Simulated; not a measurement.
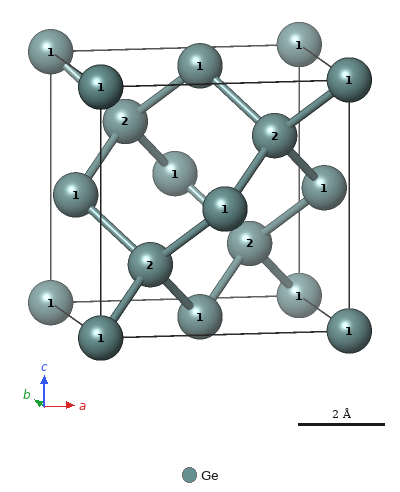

Fig. 1: The starting structure (ball-and-stick view of the cell 4 times as large as that of the calculation, set on its symmetry axes, seen slightly off an axis; atoms are numbered from 1 in the order of the input). An atom can appear more than once, as a periodic image. Near neighbours in the periodic cell (some may lie outside the picture): Ge has 4 Ge at 2.58 Å.

# Run report: Ge, geometry relaxation

- system: Ge (Fd-3m, 2 atoms in the cell)
- method: DFT PBE, scalar-relativistic, plane waves, PAW, no spin polarisation

The structure was made by a generator, so it may or may not be a known phase. Figures and captions count atoms from 1; the log counts them from 0 in places.

## The program's output
```
Warning: 32 symmetry operations that the atoms keep within the bar at which the run's group was sought (crystal.symmetry.tolerance 1.0e-5, or twice it) were not taken beside the 16 unitary ones that the detection took (of a slab, those that keep its plane). If the more symmetric cell is meant, write the vectors of crystal.lattice to more decimals, or, with the positions in fractional coordinates, give it by lengths and angles (which lays the cell in the standard orientation, to which the deck's other Cartesian keys then refer), with the lengths that are meant to be equal typed equal, the angles likewise, and each angle that the symmetry fixes typed at its exact value (of a frozen-density pass: in the run whose state it reads). The detection then takes those 32 too, where the atoms keep them as a group. The lattice (crystal.lattice as typed, or as saved on a frozen-density pass laid at its state's geometry) misses each of them by more than the tolerance, the farthest off changing a squared length by the fraction 2.1e-5. The run does not impose them: its cell is that one, or, where this deck is also told that its lattice was moved onto its group, that cell laid onto the operations that were taken. If the cell is strained on purpose, what lies past the tolerance is rightly left out.
Engine: dft, x86_64-unknown-linux-gnu
Pseudopotentials: kind: paw
Pseudopotential: Ge, paw, valence charge 14, recommended cutoff 420 eV (normal), Ge.paw
Functional definition: PBE
  parameter kappa = 0.804
  parameter beta = 0.06672455060314922
  exchange = pbe_x(kappa = kappa, mu = beta*pi^2/3)
  correlation = pbe_c(beta = beta)
Crystal: 2 atoms, lattice volume = 52.591 Å³
Basis set: ecut = 420 eV, 965 PW (Γ), exchange–correlation on 60×60×60 points (8 copies of the dense FFT grid, shifted against one another)
Bands: 18, of which v1, the nominal top of the filled ones, is band 14 counted from 1 (13 counted from 0)
Symmetry: 16 space group operations
Space group: I41/amd (ITA 141), of the structure as read, at distance tolerance 3.7e-5 Å
k-points: 641 of 8000
Non-local potential: Ge, projectors of the file, l = 0: 2, l = 1: 2, l = 2: 3, l = 3: 1
PAW form: soft (Blöchl's): semilocal exchange-correlation on the pseudo side does not see the compensation charge
PAW one-centre angular grid: Ge, 590 points (default); XC on 64 Gauss nodes
Initial density: superposition of atomic densities (neutral atoms: chi_scale 0, normalization atom), corrected by the library's trained network
Initial wavefunctions: pseudopotential atomic-orbital guess
Functional: x = pbe(κ = 0.804, μ = 0.2195149727645171), c = pbe(β = 0.06672455060314922)
SCF iter   1: F=—  HF=-8589.895618 eV  |F-HF|=—  |Δ(HF+E_count)|=         —  Δρ=1.61e-3  dr2=2.14e-3  ethr=1.77e-3  ⟨swp⟩=5.7  Hψ=53765  notcnv=0
preconditioner: auto → Kerker (q_TF=auto, 2.456 Å⁻¹)  [metal: Δε(μ)=0.091 eV  Ē_g=22.850 eV  σ=0.100 eV  W_gap=0.43  n_scr=14 (ndim 8)  ℏωp=27.1 eV  f_vac=0.116  D(μ)=0.10/eV (n_scr^D=0)]
SCF iter   2: F=—  HF=-8589.894998 eV  |F-HF|=—  |Δ(HF+E_count)|=   6.20e-4  Δρ=1.14e-3  dr2=1.21e-3  ethr=7.63e-6  ⟨swp⟩=1.6  Hψ=17041  notcnv=0
SCF iter   3: F=—  HF=-8589.895202 eV  |F-HF|=—  |Δ(HF+E_count)|=   2.04e-4  Δρ=4.32e-4  dr2=1.54e-4  ethr=4.33e-6  ⟨swp⟩=2.0  Hψ=14100  notcnv=0
SCF iter   4: F=—  HF=-8589.895249 eV  |F-HF|=—  |Δ(HF+E_count)|=   4.70e-5  Δρ=2.62e-4  dr2=3.54e-5  ethr=5.48e-7  ⟨swp⟩=2.0  Hψ=20208  notcnv=0
SCF iter   5: F=—  HF=-8589.895308 eV  |F-HF|=—  |Δ(HF+E_count)|=   5.92e-5  Δρ=8.44e-5  dr2=1.94e-6  ethr=1.26e-7  ⟨swp⟩=3.0  Hψ=20531  notcnv=0
SCF iter   6: F=—  HF=-8589.895312 eV  |F-HF|=—  |Δ(HF+E_count)|=   3.42e-6  Δρ=3.79e-5  dr2=2.70e-7  ethr=6.94e-9  ⟨swp⟩=2.0  Hψ=20523  notcnv=0
SCF iter   7: F=-8589.895312 eV  HF=-8589.895312 eV  |F-HF|=1.77e-8  |Δ(HF+E_count)|=   7.27e-7  Δρ=5.76e-6  dr2=7.06e-9  ethr=3.57e-10  ⟨swp⟩=9.0  Hψ=73138  notcnv=0
SCF 1 converged in 7 iterations: F = -8589.895312 eV  dr2 = 7.06e-9
  greatest PAW one-centre occupation: 0.998 electrons in one spin orbital (limit 2), on the Ge atom at site 1 (counted from 0), in its partial waves of l = 2
relax step   1: F+E_penalty+E_count = -8589.89531227 eV  Δ(F+E_penalty+E_count) = +0.000e0 eV  max|allowed force component| = 6.939e-18 eV/Å  Δτ_max = 0.0000 Å  P = -4.465 GPa  Ω = 52.591 Å³  fix = [volume]  reactions: volume -4.465 GPa  (7 SCF iters, dr2 threshold 1.00e-7 eV, accepted)
Initial density: handed on by an earlier stage of this run
Initial wavefunctions: pseudopotential atomic-orbital guess (no wavefunctions were taken with the density)
iter 1 solved again at ethr=2.99e-8 eV; its pass at ethr=3.10e-3 eV (dr2=8.36e-6 eV) is discarded
SCF iter   1: F=—  HF=-8589.895313 eV  |F-HF|=—  |Δ(HF+E_count)|=         —  Δρ=5.85e-6  dr2=7.21e-9  ethr=2.99e-8  ⟨swp⟩=2.8  Hψ=79622  notcnv=0
preconditioner: auto → Kerker (q_TF=auto, 2.456 Å⁻¹)  [metal: Δε(μ)=0.091 eV  Ē_g=22.861 eV  σ=0.100 eV  W_gap=0.43  n_scr=14 (ndim 8)  ℏωp=27.1 eV  f_vac=0.104  D(μ)=0.10/eV (n_scr^D=0)]
SCF iter   2: F=—  HF=-8589.895312 eV  |F-HF|=—  |Δ(HF+E_count)|=   8.14e-7  Δρ=2.80e-6  dr2=2.30e-9  ethr=2.58e-11  ⟨swp⟩=2.0  Hψ=20491  notcnv=0
SCF iter   3: F=—  HF=-8589.895312 eV  |F-HF|=—  |Δ(HF+E_count)|=   8.79e-9  Δρ=1.35e-6  dr2=5.57e-10  ethr=8.21e-12  ⟨swp⟩=2.0  Hψ=14065  notcnv=0
SCF iter   4: F=-8589.895312 eV  HF=-8589.895312 eV  |F-HF|=2.13e-10  |Δ(HF+E_count)|=   3.36e-9  Δρ=2.77e-7  dr2=3.21e-11  ethr=1.00e-12  ⟨swp⟩=4.0  Hψ=54934  notcnv=0
SCF 2 converged in 4 iterations: F = -8589.895312 eV  dr2 = 3.21e-11
relax step   2: F+E_penalty+E_count = -8589.89531227 eV  Δ(F+E_penalty+E_count) = -5.537e-9 eV  max|allowed force component| = 1.041e-17 eV/Å  Δτ_max = 0.0000 Å  P = -4.465 GPa  Ω = 52.591 Å³  fix = [volume]  reactions: volume -4.465 GPa  stress off target by 4.25e-4 GPa on what of the cell is left free  SCF on the basis re-selected at this cell (its energy is not comparable with the rows above)  (4 SCF iters)
```

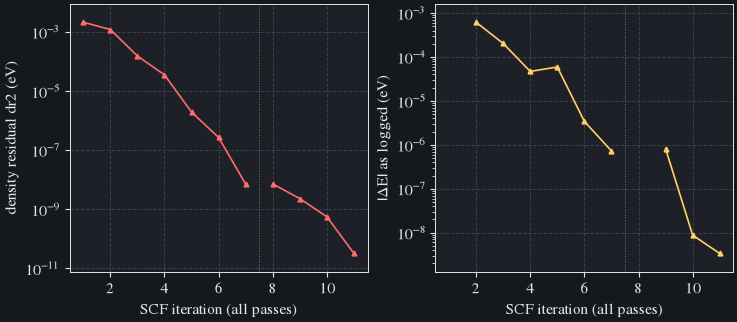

Fig. 2: Convergence of the self-consistent field: density residual dr2 and size of the energy change against the SCF iteration. The dotted lines part the SCF passes of the relaxation: geometry steps, rejected trials and re-solves on a re-selected basis. The passes take 7 and 4 iterations.

```
basis re-selected at this cell: Δ(F+E_penalty+E_count) = -5.537e-9 eV, ΔP = +0.000 GPa vs the last step (what re-selecting the basis moved, of the pressure what is left beyond the Pulay correction that the steps carried, after the strain that the cell walked since its last selection, with what the two solves' SCF thresholds leave and, on support functions, any second-order correction that the steps lacked; it is no measure of the basis error at this ecutwfc). This SCF's stress stands 4.25e-4 GPa from its target on what of the cell is left free (relax.cell.stress_tol is 1.00e-1 GPa) and its largest allowed force component is 1.04e-17 eV/Å (relax.f_tol is 1.00e-2 eV/Å): within both
SCF converged after 4 iterations
Free energy (F): -8589.895312 eV
Harris-Foulkes:  -8589.895312 eV  (|F-HF|=2.13e-10)
Internal energy: -8589.894831 eV  (E = F + TS)
E sigma→0 (E₀):  -8589.895071 eV
Entropy (-TS):   -0.000482 eV (-0.241 meV/atom)
Fermi energy:    6.670134 eV
--- Per-component energies (eV) ---
  E_band       = -343.995527
  E_kinetic    = 219.374810
  E_local      = -5152.088136  (includes V_loc(G=0)·N_el)
  E_nonlocal   = 834.931572
  E_hartree    = 2251.853982
  E_xc         = -149.459712
  E_vxc        = -126.896873  (∫ρ·V_xc dr)
  E_paw        = -4038.189948  (= ΣΔE_a)
  E_vpaw       = -623.025084  (= ΣTr[D̂ρ^β])
  E_aug_tail   = 0.000393  (compensation charges beyond the density's cutoff)
  E_ewald      = -2556.317792
  E_smearing   = -0.000482  (= −TS)
  E_closure    = -0.000000  (closes the sum)
  Σ components = -8589.895312   (vs F -8589.895312, Δ=0.00e0)
--- Forces (eV/Å), atoms counted from 1 ---
  atom   1  Ge    -0.00000000     0.00000000     0.00000000
  atom   2  Ge    -0.00000000     0.00000000     0.00000000
  max |Σ_I F_I| component: 4.86e-17 eV/Å
--- Stress (GPa, compression-positive) ---
       -4.465104       0.000000       0.000000
        0.000000      -4.465104       0.000000
        0.000000       0.000000      -4.464467
  P = ⅓ Tr σ = -4.4649 GPa (-44.649 kbar)
--- Band table (eV; the first three rows and the last of 641) ---
  k-point 0: bands = ["-17.9090", "-17.9090", "-17.9090", "-17.8836", "-17.8836", "-17.7405", "-17.7405", "-17.7405", "-17.7378", "-17.7378", "-4.9876", "5.4771", "6.7345", "6.7345", "6.7346", "9.2052", "9.2052", "9.2052"]
  k-point 1: bands = ["-17.9102", "-17.9097", "-17.9097", "-17.8827", "-17.8807", "-17.7483", "-17.7396", "-17.7396", "-17.7386", "-17.7321", "-4.9524", "5.0511", "6.5828", "6.5828", "7.1490", "9.0901", "9.4020", "9.4020"]
  k-point 2: bands = ["-17.9123", "-17.9117", "-17.9117", "-17.8799", "-17.8733", "-17.7591", "-17.7412", "-17.7369", "-17.7369", "-17.7274", "-4.8467", "4.3035", "6.2294", "6.2294", "7.8459", "8.8085", "9.8899", "9.8900"]
  k-point 640: bands = ["-17.9328", "-17.9328", "-17.8712", "-17.8712", "-17.8092", "-17.8092", "-17.7703", "-17.7703", "-17.7059", "-17.7059", "-1.6479", "-1.6479", "4.1444", "4.1444", "7.6377", "7.6377", "15.0491", "15.0491"]
--- Relaxed structure (1 steps of the walk, 1 accepted, 1 SCFs on fresh bases) ---
  F+E_penalty+E_count = -8589.89531227 eV   max|allowed force component| = 1.041e-17 eV/Å   (the final SCF, on the basis selected at the relaxed cell)
  cell:  # Å, volume = 52.5910 Å³
    - [-2.102714096, 2.102714096, 2.9736560354]
    - [2.102714096, -2.102714096, 2.9736560354]
    - [2.102714096, 2.102714096, -2.9736560354]
  atoms:
    - { symbol: Ge, position: [0.0, 0.0, 0.0] }
    - { symbol: Ge, position: [0.7500000000000001, 0.24999999999999992, 0.5000000000000001] }
```

## Trajectory as extended XYZ (Å, eV, eV/Å), 2 frames, from step=1 to step=2
```
2
Lattice="-2.1027 2.1027 2.9737 2.1027 -2.1027 2.9737 2.1027 2.1027 -2.9737" Properties=species:S:1:pos:R:3:forces:R:3 step=1 energy=-8589.89531 pressure_GPa=-4.47
Ge    0.0000    0.0000    0.0000    0.0000   0.0000   0.0000
Ge    0.0000    2.1027    1.4868    0.0000   0.0000   0.0000
2
Lattice="-2.1027 2.1027 2.9737 2.1027 -2.1027 2.9737 2.1027 2.1027 -2.9737" Properties=species:S:1:pos:R:3:forces:R:3 step=2 energy=-8589.89531 pressure_GPa=-4.46
Ge    0.0000    0.0000    0.0000    0.0000   0.0000   0.0000
Ge    0.0000    2.1027    1.4868    0.0000   0.0000   0.0000
```

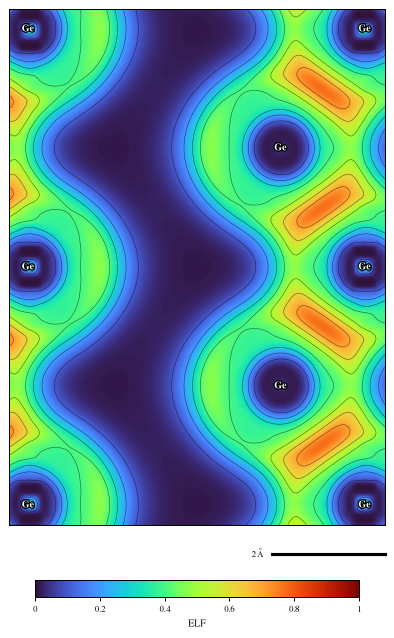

Fig. 3: ELF on the (101) plane of the conventional cell. Atoms in the plane: Ge. In a PAW calculation such maps are meaningful between the atoms, not at the nuclei.

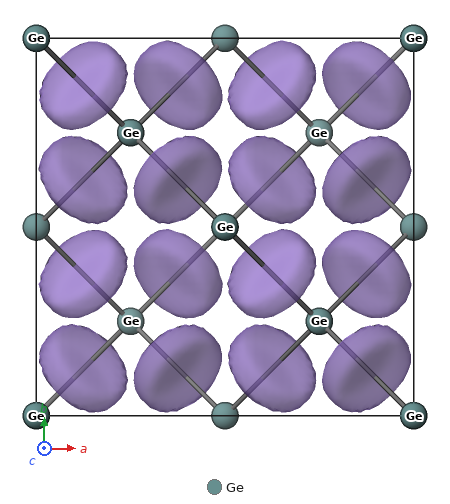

Fig. 4: Isosurface of the electron localisation function at 0.6 (purple), seen along the c axis. Core shells and regions of very low density are left out. Sticks mark near contacts. The outline is the cell set on symmetry axes. Values along some short contacts: Ge–Ge (2.58 Å): the ELF peaks at about 0.75 between the atoms, which marks a covalent bond.

The run was set up as follows.

## Input
```yaml
crystal:
  lattice:
    - [-2.102714096, 2.102714096, 2.9736560354]
    - [2.102714096, -2.102714096, 2.9736560354]
    - [2.102714096, 2.102714096, -2.9736560354]
  atoms:
    - { symbol: Ge, position: [0.0, 0.0, 0.0] }
    - { symbol: Ge, position: [0.75, 0.25, 0.5] }
basis:
  ecutwfc: 420
kpoints:
  mp_grid: { grid: [20, 20, 20] }
hamiltonian:
  xc: pbe
scf:
  occupations: { method: gaussian, width: 0.1 }
output:
  forces: true
  stress: true
  eigenvalues: true
  write_density: true
  write_potential: true
  elf: true
  volumetric_format: npy
relax:
  adjacent_minimum: "off"
  f_tol: 0.01
  max_steps: 30
  cell: { stress_tol: 0.1, fix: [volume] }
```

Launch command:
```bash
dft run input.yaml --threads 1 --pin off --max-ram 2560MiB --backend cpu --events-out ev --progress --plain --runs-dir out
```

## Results in brief

```tsv
quantity	value
outcome	converged
space group (tolerance 0.01 Å)	Fd-3m (227)
electrons treated	28
free energy	−8589.8953 eV
Fermi energy	6.670 eV
gap on the k-point mesh	none (metallic)
pressure	−4.46 GPa
final volume	52.59 Å³
largest force (length of the vector) at the end	under 0.001 eV/Å
final cell	a = 4.205 Å, b = 4.205 Å, c = 4.205 Å, α = 120.00°, β = 120.00°, γ = 90.00°
hardware	1 thread of Intel Xeon @ 2.50GHz (Skylake/Cascade Lake), 96 GiB of memory available, shared host
wall time	71 s
peak memory	0.82 GiB
```

## Remarks

The program warns: near-symmetries of the structure were not used.
